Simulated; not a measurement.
**Band-structure calculation of SrMgH4**

SrMgH4 (P2/m, 6 atoms in the cell), computed with DFT, r2SCAN+rVV10, plane waves, PAW, no spin polarisation.

The structure was built on a prototype by a generator; it need not be a known phase. The geometry comes from this level: r2scan-rvv10. Figures and captions count atoms from 1; the log counts them from 0 in places.

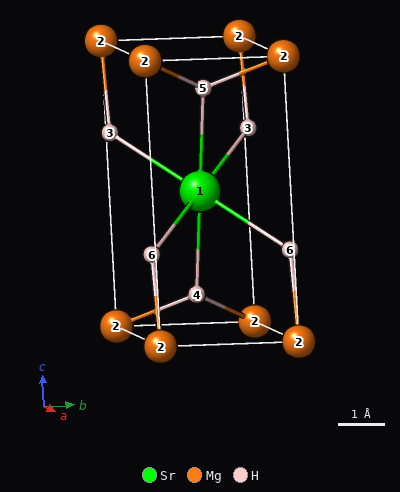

The structure as given in the input (ball-and-stick view of the cell of the calculation, set on other vectors, seen slightly off an axis; atoms are numbered from 1 in the order of the input).

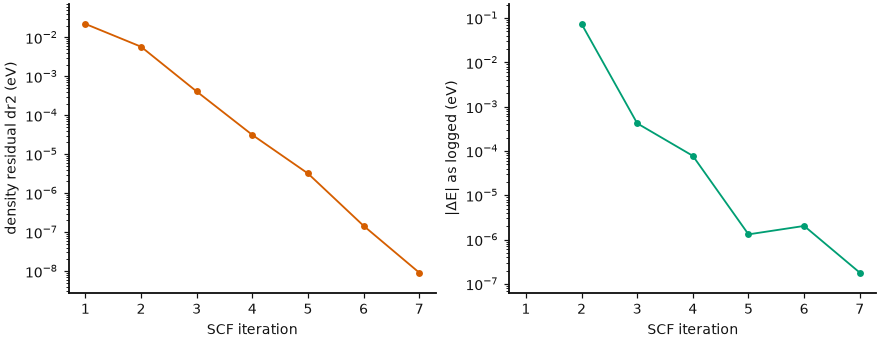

Convergence of the self-consistent field: density residual dr2 and size of the energy change against the SCF iteration. The residual falls at every step.

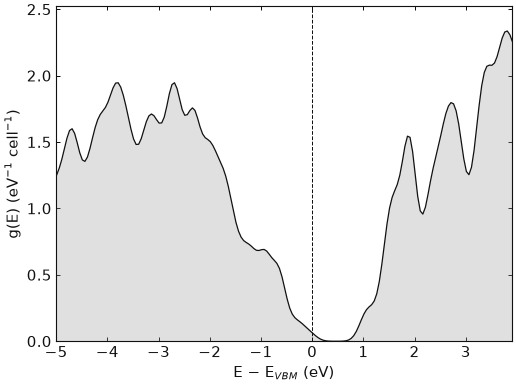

Density of states (the curve is built from the levels of the k mesh with Gaussians 0.3 eV wide, which also blur the band edges), with energies from the valence-band top. There is a gap of 0.91 eV on the k-point mesh. Small ripples come from the finite k-point mesh.

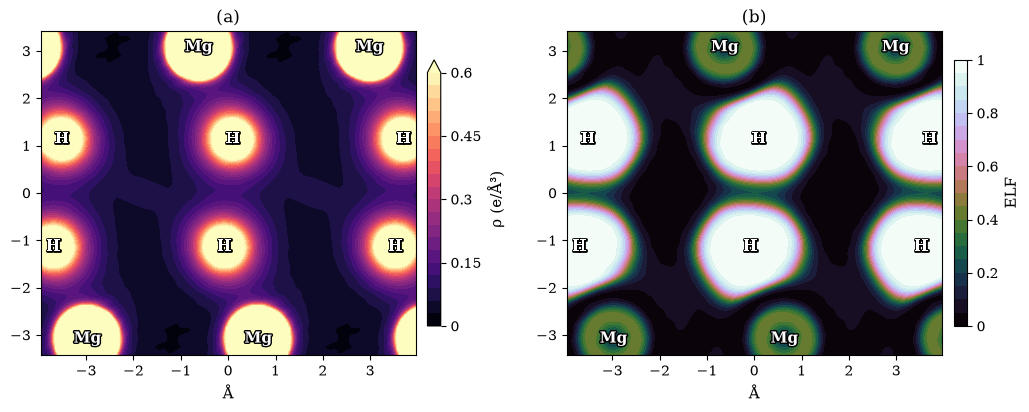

(a) valence electron density; (b) electron localisation function on the (010) plane of the conventional cell. Mg–H (2.07 Å): ρ at the midpoint is about 0.15 e/Å³; the ELF climbs to about 1 towards the hydrogen, as it does in any bond to H. Away from the nuclei the density in this plane falls to 0.03 e/Å³ at its lowest. In a PAW calculation such maps are meaningful between the atoms, not at the nuclei.

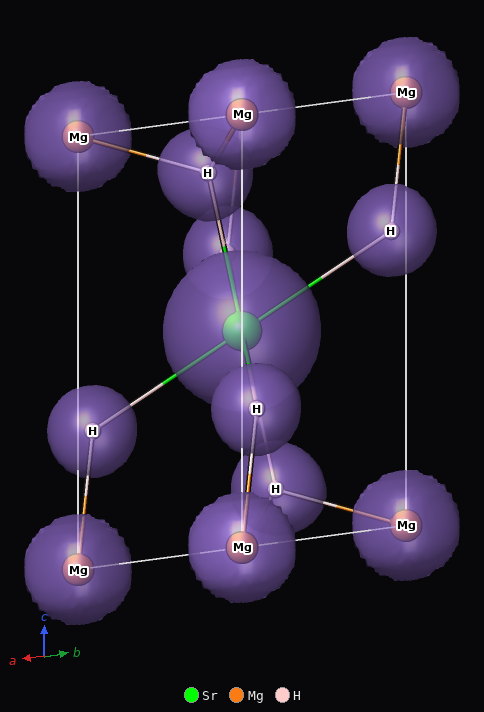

Isosurface of the valence charge density (pseudo) at 0.3 e/Å³ (purple), seen along [110]. Sticks mark near contacts. The outline is the cell set on symmetry axes. At this value the density breaks into separate islands; it holds about 75 % of the electrons treated as valence (semicore included). It is pinched off along the Mg–H (1.97 Å), Sr–H (2.33 Å), Mg–H (2.07 Å) and Sr–H (2.59 Å) contacts. On the grid the lowest density along these lines, outside the cores, is 0.19 e/Å³ (Mg–H, 1.97 Å), 0.21 e/Å³ (Sr–H, 2.33 Å), 0.15 e/Å³ (Mg–H, 2.07 Å) and 0.13 e/Å³ (Sr–H, 2.59 Å).

These pictures come from the run below.

Input file
```yaml
crystal:
  lattice:
    - [3.5198326967, 0.0, -0.7984083297]
    - [0.0, 3.1484274686, 0.0]
    - [-0.9310501207, 0.0, 6.5217496214]
  atoms:
    - { symbol: Sr, position: [0.0, 0.5, 0.5] }
    - { symbol: Mg, position: [0.0, 0.0, 0.0] }
    - { symbol: H, position: [0.40505792, 0.0, 0.3159214855] }
    - { symbol: H, position: [0.1707162486, 0.5, 0.8762945228] }
    - { symbol: H, position: [0.8292837514, 0.5, 0.1237054772] }
    - { symbol: H, position: [0.59494208, 0.0, 0.6840785145] }
kpoints:
  mp_grid: { grid: [8, 10, 6] }
  band_path:
    path:
      - [0.0, 0.0, 0.0]
      - [0.0, -0.5, 0.0]
      - [0.0, -0.5, -0.5]
      - [0.0, 0.0, -0.5]
      - [-0.5, 0.0, 0.0]
      - [-0.5, -0.5, 0.0]
      - [-0.5, -0.5, 0.5]
      - [-0.5, 0.0, 0.5]
    npoints: 1
hamiltonian:
  xc: r2scan
  dispersion: rvv10
scf:
  occupations: { method: fermi_dirac, width: 0.03 }
  n_extra_bands: 5
output:
  forces: true
  stress: true
  eigenvalues: true
  write_density: true
  write_potential: true
  elf: true
  volumetric_format: npy
```

Launch command:
```bash
dft run input.yaml --threads 2 --pin off --max-ram 2211MiB --backend cpu --events-out ev --progress --plain --runs-dir out
```

Output
```
scf.n_extra_bands = 5 over 12 filled bands (N_el = 24.0): the run solves 17 bands
Engine: dft, aarch64-unknown-linux-gnu
Pseudopotentials: kind: paw
Pseudopotential: Sr, paw, valence charge 10, recommended cutoff 500 eV (meta_gga), Sr.paw
Pseudopotential: Mg, paw, valence charge 10, recommended cutoff 500 eV (meta_gga), Mg.paw
Pseudopotential: H, paw, valence charge 1, recommended cutoff 500 eV (meta_gga), H.paw
Functional definition: r2SCAN+rVV10
  parameter k0 = 0.174
  parameter k1 = 0.065
  parameter a1 = 4.9479
  exchange = r2scan_x(k0 = k0, k1 = k1, a1 = a1)
  correlation = r2scan_c + rvv10(11.95, 0.0093)
Crystal: 6 atoms, lattice volume = 69.933 Å³
Basis set: ecut = 500 eV, 1807 PW (Γ), exchange–correlation on 120×108×216 points (64 copies of the dense FFT grid, shifted against one another)
Bands: 17, of which v1, the nominal top of the filled ones, is band 12 counted from 1 (11 counted from 0)
Symmetry: 4 space group operations
Space group: P2/m (ITA 10), of the structure as read, at distance tolerance 4.1e-5 Å
k-points: 156 of 480
Non-local potential: Sr, projectors of the file, l = 0: 3, l = 1: 2, l = 2: 2
Non-local potential: Mg, projectors of the file, l = 0: 3, l = 1: 2, l = 2: 1
Non-local potential: H, projectors of the file, l = 0: 2, l = 1: 1
PAW form: soft (Blöchl's): semilocal exchange-correlation on the pseudo side does not see the compensation charge
rVV10 density: all electrons in the spheres
PAW frozen core: Sr, regenerated for the run's functional (the file was generated under x = pbe(κ = 0.804, μ = 0.2195149727645171), c = pbe(β = 0.06672455060314922))
PAW frozen core: Mg, regenerated for the run's functional (the file was generated under x = pbe(κ = 0.804, μ = 0.2195149727645171), c = pbe(β = 0.06672455060314922))
PAW one-centre angular grid: Sr, 302 points (default); XC on 160 Gauss nodes
PAW one-centre angular grid: Mg, 302 points (default); XC on 224 Gauss nodes
PAW one-centre angular grid: H, 302 points (default); XC on 160 Gauss nodes
Initial density: superposition of atomic densities (neutral atoms: chi_scale 0, normalization atom), corrected by the library's trained network
Initial wavefunctions: pseudopotential atomic-orbital guess
Functional: x = r2scan, c = r2scan + rvv10(b = 11.95, C = 0.0093); τ floored in thin density (d = 2e-4 eV/Å³)
SCF iter   1: F=—  HF=-5544.820946 eV  |F-HF|=—  |Δ(HF+E_count)|=         —  Δρ=6.24e-3  dr2=2.21e-2  dr2_τ=1.23e-2  ethr=1.77e-3  ⟨swp⟩=7.8  Hψ=18735  notcnv=0
preconditioner: auto → none  [insulator: Δε(μ)=0.863 eV  Ē_g=7.876 eV  σ=0.030 eV  W_gap=1.00  n_scr=16 (ndim 8)  ℏωp=12.6 eV  f_vac=0.000  D(μ)=0.00/eV (n_scr^D=0)  ε∞_Penn≈3.5]
SCF iter   2: F=—  HF=-5544.894597 eV  |F-HF|=—  |Δ(HF+E_count)|=   7.37e-2  Δρ=2.94e-3  dr2=5.75e-3  dr2_τ=3.00e-4  ethr=9.21e-5  ⟨swp⟩=3.0  Hψ=6762  notcnv=0  defer=144
SCF iter   3: F=—  HF=-5544.895018 eV  |F-HF|=—  |Δ(HF+E_count)|=   4.20e-4  Δρ=6.12e-4  dr2=4.08e-4  dr2_τ=2.05e-5  ethr=2.40e-5  ⟨swp⟩=2.0  Hψ=3775  notcnv=0  defer=144
SCF iter   4: F=—  HF=-5544.894940 eV  |F-HF|=—  |Δ(HF+E_count)|=   7.75e-5  Δρ=2.52e-4  dr2=3.13e-5  dr2_τ=1.85e-6  ethr=1.70e-6  ⟨swp⟩=2.3  Hψ=3559  notcnv=0  defer=144
SCF iter   5: F=—  HF=-5544.894941 eV  |F-HF|=—  |Δ(HF+E_count)|=   1.31e-6  Δρ=9.55e-5  dr2=3.20e-6  dr2_τ=2.91e-7  ethr=1.30e-7  ⟨swp⟩=2.0  Hψ=3431  notcnv=0  defer=144
SCF iter   6: F=—  HF=-5544.894943 eV  |F-HF|=—  |Δ(HF+E_count)|=   2.03e-6  Δρ=1.77e-5  dr2=1.45e-7  dr2_τ=1.56e-8  ethr=1.34e-8  ⟨swp⟩=2.0  Hψ=3230  notcnv=0  defer=144
SCF iter   7: F=-5544.894944 eV  HF=-5544.894944 eV  |F-HF|=5.46e-9  |Δ(HF+E_count)|=   1.79e-7  Δρ=3.76e-6  dr2=9.10e-9  dr2_τ=1.66e-10  ethr=4.17e-10  ⟨swp⟩=15.3  Hψ=20180  notcnv=0
SCF 1 converged in 7 iterations: F = -5544.894944 eV  dr2 = 9.10e-9
  greatest PAW one-centre occupation: 1.000 electrons in one spin orbital (limit 2), on the Mg atom at site 1 (counted from 0), in its partial waves of l = 0
NSCF: frozen V_eff on 8 k-points
SCF converged after 7 iterations
Free energy (F): -5544.894944 eV
Harris-Foulkes:  -5544.894944 eV  (|F-HF|=5.46e-9)
Internal energy: -5544.894944 eV  (E = F + TS)
E sigma→0 (E₀):  -5544.894944 eV
Fermi energy:    6.220744 eV
--- Per-component energies (eV) ---
  E_band       = -490.233071
  E_kinetic    = 377.714576
  E_local      = -2372.207155  (includes V_loc(G=0)·N_el)
  E_nonlocal   = 301.996638
  E_hartree    = 772.422270
  E_xc         = -226.685031
  E_vxc        = -268.728141  (∫ρ·V_xc dr)
  E_paw        = -3013.982359  (= ΣΔE_a)
  E_vpaw       = -87.747424  (= ΣTr[D̂ρ^β])
  E_aug_tail   = -0.001038  (compensation charges beyond the density's cutoff)
  E_vtau       = 13.894400  (kinetic-family band-sum trace: ∫τ·v_τ [+ j·A + Jᵃ·Aᵃ] dr)
  E_ewald      = -1383.980601
  E_core_change = -0.172245  (= ΣΔE_core)
  E_smearing   = -0.000000  (= −TS)
  E_closure    = 0.000000  (closes the sum)
  Σ components = -5544.894944   (vs F -5544.894944, Δ=0.00e0)
--- Forces (eV/Å), atoms counted from 1 ---
  atom   1  Sr     0.00000000     0.00000000     0.00000000
  atom   2  Mg     0.00000000     0.00000000     0.00000000
  atom   3  H      0.00031323     0.00000000    -0.00025932
  atom   4  H      0.00078672    -0.00000000    -0.00040404
  atom   5  H     -0.00078672     0.00000000     0.00040404
  atom   6  H     -0.00031323    -0.00000000     0.00025932
  max |Σ_I F_I| component: 5.42e-20 eV/Å
--- Stress (GPa, compression-positive) ---
        0.003690       0.000000      -0.005261
        0.000000       0.014243       0.000000
       -0.005260       0.000000       0.015999
  P = ⅓ Tr σ = 0.0113 GPa (0.113 kbar)
--- Band table (eV; the first three rows and the last of 156) ---
  k-point 0: bands = ["-72.4192", "-37.5742", "-37.5143", "-37.4619", "-31.1902", "-12.4750", "-12.3446", "-12.0856", "-1.8838", "1.7392", "1.8063", "5.7588", "7.3556", "10.1854", "10.5685", "12.0850", "12.4701"]
  k-point 1: bands = ["-72.4192", "-37.5742", "-37.5143", "-37.4619", "-31.1902", "-12.4774", "-12.3446", "-12.0856", "-1.7527", "0.9263", "2.5977", "5.5276", "7.3586", "10.1677", "10.7701", "12.2132", "12.4106"]
  k-point 2: bands = ["-72.4192", "-37.5742", "-37.5143", "-37.4619", "-31.1901", "-12.4821", "-12.3447", "-12.0855", "-1.3867", "0.1187", "3.3514", "5.0184", "7.3557", "10.0470", "11.0906", "12.3045", "12.6399"]
  k-point 155: bands = ["-72.4179", "-37.5753", "-37.5119", "-37.4834", "-30.9650", "-13.4800", "-12.6261", "-12.1802", "0.9536", "2.9375", "2.9873", "3.8904", "6.9691", "8.1854", "8.6380", "10.1110", "10.9632"]
```

File bands.tsv
```
# k_distance	band_0	band_1	band_2	band_3	band_4	band_5	band_6	band_7	band_8	band_9	band_10	band_11	band_12	band_13	band_14	band_15	band_16
# fermi_ev = 6.220744
# lock_threshold_ev = 1e-6
# [0, 0, 0] at k_distance = 0.000000
# [0, -0.5, 0] at k_distance = 0.997829
# [0, -0.5, -0.5] at k_distance = 1.508307
# [0, 0, -0.5] at k_distance = 2.506136
# [-0.5, 0, 0] at k_distance = 3.394580
# [-0.5, -0.5, 0] at k_distance = 4.392409
# [-0.5, -0.5, 0.5] at k_distance = 4.902887
# [-0.5, 0, 0.5] at k_distance = 5.900716
# levels_relative_to = fermi_ev
# free_energy_ev = -5544.894944
# largest_residual_norms_ev = 1.179e-3 1.370e-3 1.718e-3 1.531e-3 3.944e-3 4.128e-3 3.985e-3 2.536e-3 2.216e-3 2.148e-3 2.756e-3 1.095e-3 1.504e-3 1.625e-3 2.180e-3 2.178e-3 2.099e-3
0.000000	-78.639941	-43.794965	-43.735064	-43.682634	-37.410948	-18.695770	-18.565375	-18.306309	-8.104572	-4.481577	-4.414419	-0.461972	1.134903	3.964636	4.347738	5.864289	6.249342
0.997829	-78.638727	-43.793047	-43.732706	-43.704502	-37.224008	-19.818123	-18.458562	-18.385533	-5.332984	-4.521329	-3.631400	-1.306901	1.443658	1.896679	2.943072	4.999617	5.832555
1.508307	-78.638724	-43.793047	-43.732706	-43.704498	-37.223996	-19.817469	-18.462885	-18.385573	-4.867383	-4.226266	-4.114859	-2.354488	1.411339	2.828445	3.363552	5.136196	5.895744
2.506136	-78.639939	-43.794964	-43.735071	-43.682635	-37.410876	-18.705225	-18.565452	-18.306294	-7.241897	-6.617449	-2.421705	-1.581946	1.130052	3.743840	5.050851	6.035806	6.211893
3.394580	-78.639816	-43.798182	-43.734956	-43.682388	-37.367739	-19.143173	-18.608965	-18.266293	-5.905565	-4.689977	-4.091410	-3.208033	0.587922	3.676855	4.215192	5.411170	6.717581
4.392409	-78.638609	-43.796091	-43.732621	-43.704108	-37.185680	-19.700787	-18.846589	-18.402091	-5.194678	-3.781967	-2.591514	-2.539046	0.448078	2.474565	3.448264	3.872489	4.186010
4.902887	-78.638616	-43.796092	-43.732621	-43.704107	-37.185695	-19.700776	-18.846797	-18.400899	-5.267181	-3.283198	-3.233465	-2.330358	0.748381	1.964655	2.417299	3.890229	4.742438
5.900716	-78.639812	-43.798183	-43.734962	-43.682388	-37.367722	-19.144011	-18.608131	-18.266319	-5.710497	-4.805511	-4.187934	-3.387304	0.594492	4.000720	4.959747	5.399394	6.765049
```

File rho_z.tsv
```
# z_ang	rho[e/angstrom^3]
# format = dft-planar-average/11
# lattice	3.519832697	0.000000000	-0.798408330
# lattice	0.000000000	3.148427469	0.000000000
# lattice	-0.931050121	0.000000000	6.521749621
# sites	6
# site	38	-0.465525060	1.574213734	3.260874811
# site	12	0.000000000	0.000000000	0.000000000
# site	1	1.131597374	0.000000000	1.736959211
# site	1	-0.214981488	1.574213734	5.578672197
# site	1	2.803764064	1.574213734	0.144669094
# site	1	1.457185202	0.000000000	3.986382081
0.000000	1.212935e0
0.121998	1.107395e0
0.243995	8.455703e-1
0.365993	5.515263e-1
0.487991	3.327392e-1
0.609988	2.220391e-1
0.731986	1.859766e-1
0.853984	1.745007e-1
0.975981	1.617287e-1
1.097979	1.469663e-1
1.219977	1.346186e-1
1.341974	1.265792e-1
1.463972	1.237782e-1
1.585969	1.265522e-1
1.707967	1.349109e-1
1.829965	1.484165e-1
1.951962	1.654341e-1
2.073960	1.820244e-1
2.195958	1.972465e-1
2.317955	2.190979e-1
2.439953	2.579456e-1
2.561951	3.173783e-1
2.683948	3.914646e-1
2.805946	4.658233e-1
2.927944	5.241513e-1
3.049941	5.579259e-1
3.171939	5.709592e-1
3.293937	5.735336e-1
3.415934	5.709592e-1
3.537932	5.579259e-1
3.659930	5.241513e-1
3.781927	4.658233e-1
3.903925	3.914646e-1
4.025922	3.173783e-1
4.147920	2.579456e-1
4.269918	2.190979e-1
4.391915	1.972465e-1
4.513913	1.820244e-1
4.635911	1.654341e-1
4.757908	1.484165e-1
4.879906	1.349109e-1
5.001904	1.265522e-1
5.123901	1.237782e-1
5.245899	1.265792e-1
5.367897	1.346186e-1
5.489894	1.469663e-1
5.611892	1.617287e-1
5.733890	1.745007e-1
5.855887	1.859766e-1
5.977885	2.220391e-1
6.099883	3.327392e-1
6.221880	5.515263e-1
6.343878	8.455703e-1
6.465875	1.107395e0
```

Results in brief

| quantity | value |
| --- | --- |
| outcome | converged |
| space group (tolerance 0.01 Å) | P2/m (10) |
| electrons treated | 24 |
| free energy | −5544.8949 eV |
| Fermi energy | 6.221 eV |
| band gap | 0.91 eV |
| pressure | 0.01 GPa |
| largest force (length of the vector) | 0.001 eV/Å |
| hardware | 2 threads of Arm Neoverse V1, 24 GiB of memory available, shared host |
| wall time | 25 s (CPU time 49 s) |
| peak memory | 0.64 GiB |
